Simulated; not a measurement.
# SnO2 (Pmmm): further runs

The runs below take SnO2 through single point, with PBE.

All numbers are computed with an electronic-structure code; they aren't measurements. Logs are shortened: lines on timing, memory, paths and dates and some standing lists are left out, and cuts for length are marked.

### Step 1. The crystal as given

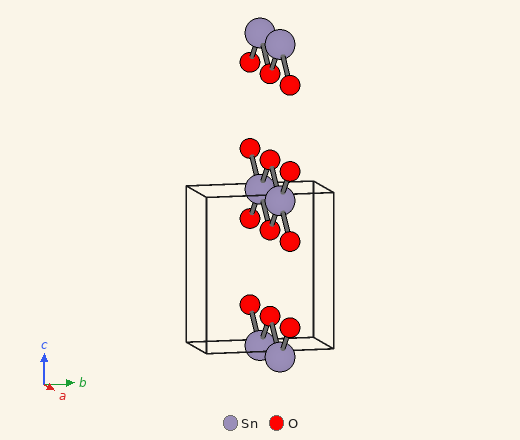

The structure, seen slightly off an axis (tin purple, oxygen red).

The cell was built by a generator and needn't be a form met in nature.

### Step 2. Single point, PBE, 28.11 Å³/atom (volume scaled by 0.94)

Contents of input.yaml:

```yaml
crystal:
  lattice:
    - [2.9615532949, 0.0, 0.0]
    - [0.0, 4.8633315622, 0.0]
    - [0.0, 0.0, 5.8549469883]
  atoms:
    - { symbol: Sn, position: [0.5, 0.5, 0.0] }
    - { symbol: O, position: [0.0, 0.5, 0.77572] }
    - { symbol: O, position: [0.0, 0.5, 0.22428] }
kpoints:
  mp_grid: { grid: [9, 6, 5] }
scf:
  occupations: { method: fermi_dirac, width: 0.05 }
hamiltonian:
  xc: pbe
  pseudopotentials: { kind: all_electron, lapw: { basis_error: 0.001 } }
output:
  forces: true
  stress: true
  eigenvalues: true
```

Potentials or basis: all-electron LAPW, scalar-relativistic.

On the command line:

```console
$ dft run input.yaml --threads 2 --pin off --max-ram 6144MiB --backend cpu --events-out ev --progress --plain --runs-dir out
```

Standard output:

```text
Warning: RAYON_NUM_THREADS=2 ignored (pool sized by the plan → 2); use --threads N
LAPW: plane waves up to 10.804 Å⁻¹, error target 1.0e-3 eV per atom; small_component_spin mean_spin; O in spheres of 0.870 Å, 8 of its electrons in bands, Dirac shells []; Sn in spheres of 1.109 Å, 32 of its electrons in bands, Dirac shells [] (how accurate: hamiltonian.pseudopotentials.lapw.basis_error, Limitations)
Engine: dft, x86_64-unknown-linux-gnu
Pseudopotentials: kind: all_electron
Pseudopotential: Sn, LAPW, valence charge 32, lapw/all_electron/scalar/gaussian/Sn, Koelling and Harmon's equation, gaussian nucleus
Pseudopotential: O, LAPW, valence charge 8, lapw/all_electron/scalar/gaussian/O, Koelling and Harmon's equation, gaussian nucleus
Functional definition: PBE
  parameter kappa = 0.804
  parameter beta = 0.06672455060314922
  exchange = pbe_x(kappa = kappa, mu = beta*pi^2/3)
  correlation = pbe_c(beta = beta)
Crystal: 3 atoms, lattice volume = 84.329 Å³
Basis set: ecut = 444.75879042219924 eV, 1787 PW (Γ), exchange–correlation at level 2
Bands: 29, of which v1, the nominal top of the filled ones, is band 24 counted from 1 (23 counted from 0)
Symmetry: 8 space group operations
Space group: Pmmm (ITA 47), of the structure as read, at distance tolerance 4.4e-5 Å
k-points: 60 of 270
Non-local potential: Sn, projectors of the file, none
Non-local potential: O, projectors of the file, none
Initial density: superposition of atomic densities (chi_scale 0.1, normalization cell, long waves kept (reshape's long-wave potential 0.44 eV rms))
Initial wavefunctions: plane waves of lowest kinetic energy (no species holds an atomic orbital)
Functional: x = pbe(κ = 0.804, μ = 0.2195149727645171), c = pbe(β = 0.06672455060314922)
iter 1 solved again at ethr=2.39e-2 eV; its pass at ethr=1.00e-1 eV (dr2=1.15e1 eV) is discarded
SCF iter   1: F=—  HF=-172188.034971 eV  |F-HF|=—  |Δ(HF+E_count)|=         —  Δρ=9.15e-2  dr2=1.15e1  ethr=2.39e-2  ⟨swp⟩=2.0  Hψ=10619  notcnv=0
preconditioner: auto → none  [insulator: Δε(μ)=4.164 eV  Ē_g=19.325 eV  σ=0.050 eV  W_gap=1.00  n_scr=16 (ndim 8)  ℏωp=20.6 eV  f_vac=0.485  D(μ)=0.00/eV (n_scr^D=0)  ε∞_Penn≈2.1]
SCF iter   2: F=—  HF=-172185.677973 eV  |F-HF|=—  |Δ(HF+E_count)|=    2.36e0  Δρ=5.99e-2  dr2=3.81e0  ethr=2.39e-2  ⟨swp⟩=3.2  Hψ=5432  notcnv=0
iter 3 solved again at ethr=5.13e-4 eV; its pass at ethr=7.94e-3 eV (dr2=2.46e-1 eV) is discarded
SCF iter   3: F=—  HF=-172183.604449 eV  |F-HF|=—  |Δ(HF+E_count)|=    2.07e0  Δρ=1.27e-2  dr2=2.46e-1  ethr=5.13e-4  ⟨swp⟩=2.0  Hψ=9355  notcnv=0
SCF iter   4: F=—  HF=-172183.570842 eV  |F-HF|=—  |Δ(HF+E_count)|=         —  Δρ=6.89e-3  dr2=8.68e-2  ethr=5.13e-4  ⟨swp⟩=3.0  Hψ=5653  notcnv=0
the basis was enlarged: its passes take 1.1 MiB over the memory plan, 2 of 2 planned eigensolver slots
SCF iter   5: F=—  HF=-172183.545075 eV  |F-HF|=—  |Δ(HF+E_count)|=   2.58e-2  Δρ=3.22e-3  dr2=1.80e-2  ethr=1.81e-4  ⟨swp⟩=2.0  Hψ=5270  notcnv=0
SCF iter   6: F=—  HF=-172183.539248 eV  |F-HF|=—  |Δ(HF+E_count)|=   5.83e-3  Δρ=1.88e-4  dr2=5.07e-5  ethr=3.74e-5  ⟨swp⟩=2.5  Hψ=5144  notcnv=0
SCF iter   7: F=—  HF=-172183.539194 eV  |F-HF|=—  |Δ(HF+E_count)|=   5.43e-5  Δρ=2.87e-5  dr2=1.02e-6  ethr=1.06e-7  ⟨swp⟩=3.0  Hψ=5235  notcnv=0
SCF iter   8: F=-172183.539194 eV  HF=-172183.539194 eV  |F-HF|=2.68e-9  |Δ(HF+E_count)|=   2.54e-7  Δρ=6.74e-6  dr2=4.95e-8  ethr=2.13e-9  ⟨swp⟩=3.0  Hψ=5342  notcnv=0
SCF 1 converged in 8 iterations: F = -172183.539194 eV  dr2 = 4.95e-8
SCF converged after 8 iterations
Free energy (F): -172183.539194 eV
Harris-Foulkes:  -172183.539194 eV  (|F-HF|=2.68e-9)
Internal energy: -172183.539194 eV  (E = F + TS)
E sigma→0 (E₀):  -172183.539194 eV
Entropy (-TS):   -0.000000 eV (-0.000 meV/atom)
Fermi energy:    2.210631 eV
--- Per-component energies (eV) ---
  E_band       = -7687.104492
  E_kinetic    = 180876.927797
  E_xc         = -4963.320520
  E_electrostatic = -348097.146471  (all electrons and nuclei)
  E_smearing   = -0.000000  (= −TS)
  E_closure    = 0.000000  (closes the sum)
  E_atoms      = -172167.417352  (free atoms, spherical and without spin; not in F)
  Σ components = -172183.539194   (vs F -172183.539194, Δ=0.00e0)
  Basis errors (estimates in eV, not in F): energy 5.2e-4 per atom: plane waves 4.7e-4 (3.0e-4 summed), levels above the bands 6.8e-81, relativity 1.5e-7, radial functions 4.5e-5, core shells 8.7e-7; eigenvalues (radial functions only) 4.1e-6; not estimated: angular momenta, meshes, grids; target (lapw.basis_error) 1.0e-3; muffin-tin radii O 0.870 Å, Sn 1.109 Å
--- Forces (eV/Å), atoms counted from 1 ---
  atom   1  Sn     0.00000000     0.00000000     0.00000000
  atom   2  O      0.00000000     0.00000000    -0.94730405
  atom   3  O      0.00000000     0.00000000     0.94730405
  max |Σ_I F_I| component: 0.00e0 eV/Å
--- Stress (GPa, compression-positive) ---
        8.050466       0.000000       0.000000
        0.000000       0.587751       0.000000
        0.000000       0.000000       5.356414
  P = ⅓ Tr σ = 4.6649 GPa (46.649 kbar)
--- Band table (eV; the first three rows and the last of 60) ---
  k-point 0: bands = ["-503.0198", "-503.0198", "-465.9720", "-465.9279", "-465.9099", "-465.7769", "-465.7625", "-126.8957", "-82.9602", "-82.5881", "-82.5822", "-20.0412", "-19.0883", "-19.0210", "-19.0105", "-18.9904", "-15.8664", "-15.3615", "-3.4619", "-1.6064", "-0.9722", "0.3513", "0.6028", "0.9389", "2.8239", "6.3630", "8.0150", "8.5179", "10.2095"]
  k-point 1: bands = ["-503.0198", "-503.0198", "-465.9720", "-465.9279", "-465.9099", "-465.7769", "-465.7625", "-126.8957", "-82.9602", "-82.5881", "-82.5822", "-20.0404", "-19.0883", "-19.0210", "-19.0105", "-18.9903", "-15.8571", "-15.3758", "-3.3830", "-1.5890", "-0.9649", "0.3197", "0.3922", "0.9281", "2.9959", "6.3772", "7.5140", "8.6856", "10.7832"]
  k-point 2: bands = ["-503.0198", "-503.0198", "-465.9720", "-465.9279", "-465.9099", "-465.7769", "-465.7625", "-126.8957", "-82.9602", "-82.5881", "-82.5822", "-20.0392", "-19.0884", "-19.0210", "-19.0105", "-18.9901", "-15.8407", "-15.4001", "-3.2434", "-1.5596", "-0.9529", "0.0749", "0.2677", "0.9105", "3.2513", "6.4000", "6.9790", "8.8583", "11.3509"]
  k-point 59: bands = ["-503.0198", "-503.0198", "-465.9720", "-465.9279", "-465.9099", "-465.7769", "-465.7625", "-126.8951", "-82.9594", "-82.5950", "-82.5869", "-20.1240", "-19.2617", "-19.1955", "-19.0546", "-18.6738", "-15.7906", "-13.2127", "-5.3515", "-2.7927", "-1.8416", "-0.0204", "0.4005", "1.0686", "4.3115", "6.0519", "10.1594", "10.5027", "10.9294"]
```

Run time: 15 s. Hardware: 2 threads of Intel Xeon 6975P-C (Granite Rapids), shared host; peak memory 0.78 GiB.

What came out:

* Free energy: -172183.5392 eV
* Pressure: 4.7 GPa
* Largest force: 0.947 eV/Å
* Band gap on the k mesh: 1.35 eV, indirect (least direct gap 1.89 eV)

Caveat: spin-orbit coupling is left out, which moves the levels of the heavy elements; an odd mesh through Γ misses points on the zone boundary, where band edges often lie.

### Step 3. Single point, PBE, 28.71 Å³/atom (volume scaled by 0.96)

Changes to input.yaml since step 2:

```diff
@@ -2,5 +2,5 @@
   lattice:
-    - [2.9615532949, 0.0, 0.0]
-    - [0.0, 4.8633315622, 0.0]
-    - [0.0, 0.0, 5.8549469883]
+    - [2.9824099912, 0.0, 0.0]
+    - [0.0, 4.8975815045, 0.0]
+    - [0.0, 0.0, 5.8961803679]
   atoms:
```

Potentials or basis: all-electron LAPW, scalar-relativistic.

On the command line:

```console
$ dft run input.yaml --threads 2 --pin off --max-ram 6144MiB --backend cpu --events-out ev --progress --plain --runs-dir out
```

Run time: 16 s. Hardware: 2 threads of Intel Xeon 6975P-C (Granite Rapids), shared host; peak memory 0.79 GiB.

Results (log left out):

* Free energy: -172183.5825 eV
* Pressure: 3.1 GPa
* Largest force: 0.602 eV/Å
* Band gap on the k mesh: 1.34 eV, indirect (least direct gap 1.88 eV)

Caveat: spin-orbit coupling is left out, which moves the levels of the heavy elements; an odd mesh through Γ misses points on the zone boundary, where band edges often lie.

### Step 4. Single point, PBE, 29.31 Å³/atom (volume scaled by 0.98)

Changes to input.yaml since step 3:

```diff
@@ -2,5 +2,5 @@
   lattice:
-    - [2.9824099912, 0.0, 0.0]
-    - [0.0, 4.8975815045, 0.0]
-    - [0.0, 0.0, 5.8961803679]
+    - [3.0029789859, 0.0, 0.0]
+    - [0.0, 4.931358996, 0.0]
+    - [0.0, 0.0, 5.9368449658]
   atoms:
```

On the command line:

```console
$ dft run input.yaml --threads 2 --pin off --max-ram 6144MiB --backend cpu --events-out ev --progress --plain --runs-dir out
```

Wall time 16 s (2 threads of Intel Xeon 6975P-C (Granite Rapids), shared host); peak memory 0.78 GiB.

The run converged. Its results:

| Property | Result |
| --- | --- |
| Free energy | -172183.6093 eV |
| Pressure | 1.7 GPa |
| Largest force | 0.285 eV/Å |
| Band gap on the k mesh | 1.33 eV, indirect (least direct gap 1.88 eV) |

Caveat: spin-orbit coupling is left out, which moves the levels of the heavy elements; an odd mesh through Γ misses points on the zone boundary, where band edges often lie.

### Step 5. Single point, PBE, 29.90 Å³/atom

Changes to input.yaml since step 4:

```diff
@@ -2,5 +2,5 @@
   lattice:
-    - [3.0029789859, 0.0, 0.0]
-    - [0.0, 4.931358996, 0.0]
-    - [0.0, 0.0, 5.9368449658]
+    - [3.02327, 0.0, 0.0]
+    - [0.0, 4.96468, 0.0]
+    - [0.0, 0.0, 5.97696]
   atoms:
```

On the command line:

```console
$ dft run input.yaml --threads 2 --pin off --max-ram 6144MiB --backend cpu --events-out ev --progress --plain --runs-dir out
```

Wall time 16 s (2 threads of Intel Xeon 6975P-C (Granite Rapids), shared host); peak memory 0.78 GiB.

The run converged. Its results:

- Free energy: -172183.6213 eV
- Pressure: 0.5 GPa
- Largest force: 0.006 eV/Å
- Band gap on the k mesh: 1.32 eV, indirect (least direct gap 1.87 eV)

Caveat: spin-orbit coupling is left out, which moves the levels of the heavy elements; an odd mesh through Γ misses points on the zone boundary, where band edges often lie.

### Step 6. Single point, PBE, 30.50 Å³/atom (volume scaled by 1.02)

Changes to input.yaml since step 5:

```diff
@@ -2,5 +2,5 @@
   lattice:
-    - [3.02327, 0.0, 0.0]
-    - [0.0, 4.96468, 0.0]
-    - [0.0, 0.0, 5.97696]
+    - [3.0432922391, 0.0, 0.0]
+    - [0.0, 4.9975596337, 0.0]
+    - [0.0, 0.0, 6.0165436701]
   atoms:
```

Potentials or basis: all-electron LAPW, scalar-relativistic.

On the command line:

```console
$ dft run input.yaml --threads 2 --pin off --max-ram 6144MiB --backend cpu --events-out ev --progress --plain --runs-dir out
```

Wall time 16 s (2 threads of Intel Xeon 6975P-C (Granite Rapids), shared host); peak memory 0.78 GiB.

The run converged. Its results:

- Free energy: -172183.6200 eV
- Pressure: -0.7 GPa
- Largest force: 0.273 eV/Å
- Band gap on the k mesh: 1.31 eV, indirect (least direct gap 1.86 eV)

Caveat: spin-orbit coupling is left out, which moves the levels of the heavy elements; an odd mesh through Γ misses points on the zone boundary, where band edges often lie.

### Step 7. Single point, PBE, 31.10 Å³/atom (volume scaled by 1.04)

Changes to input.yaml since step 6:

```diff
@@ -2,5 +2,5 @@
   lattice:
-    - [3.0432922391, 0.0, 0.0]
-    - [0.0, 4.9975596337, 0.0]
-    - [0.0, 0.0, 6.0165436701]
+    - [3.0630544308, 0.0, 0.0]
+    - [0.0, 5.030012229, 0.0]
+    - [0.0, 0.0, 6.0556132303]
   atoms:
```

On the command line:

```console
$ dft run input.yaml --threads 2 --pin off --max-ram 6144MiB --backend cpu --events-out ev --progress --plain --runs-dir out
```

It took 16 s on 2 threads of Intel Xeon 6975P-C (Granite Rapids), shared host; peak memory 0.78 GiB.

Results (log left out):

- Free energy: -172183.6070 eV
- Pressure: -1.7 GPa
- Largest force: 0.519 eV/Å
- Band gap on the k mesh: 1.29 eV, indirect (least direct gap 1.85 eV)

Caveat: spin-orbit coupling is left out, which moves the levels of the heavy elements; an odd mesh through Γ misses points on the zone boundary, where band edges often lie.

### Step 8. Single point, PBE, 31.70 Å³/atom (volume scaled by 1.06)

Changes to input.yaml since step 7:

```diff
@@ -2,5 +2,5 @@
   lattice:
-    - [3.0630544308, 0.0, 0.0]
-    - [0.0, 5.030012229, 0.0]
-    - [0.0, 0.0, 6.0556132303]
+    - [3.0825648576, 0.0, 0.0]
+    - [0.0, 5.0620513872, 0.0]
+    - [0.0, 0.0, 6.0941850551]
   atoms:
```

On the command line:

```console
$ dft run input.yaml --threads 2 --pin off --max-ram 6144MiB --backend cpu --events-out ev --progress --plain --runs-dir out
```

Wall time 18 s (2 threads of Intel Xeon 6975P-C (Granite Rapids), shared host); peak memory 0.78 GiB.

The run converged. Its results:

```
Free energy            : -172183.5834 eV
Pressure               : -2.5 GPa
Largest force          : 0.746 eV/Å
Band gap on the k mesh : 1.27 eV, indirect (least direct gap 1.83 eV)
```

Caveat: spin-orbit coupling is left out, which moves the levels of the heavy elements; an odd mesh through Γ misses points on the zone boundary, where band edges often lie.
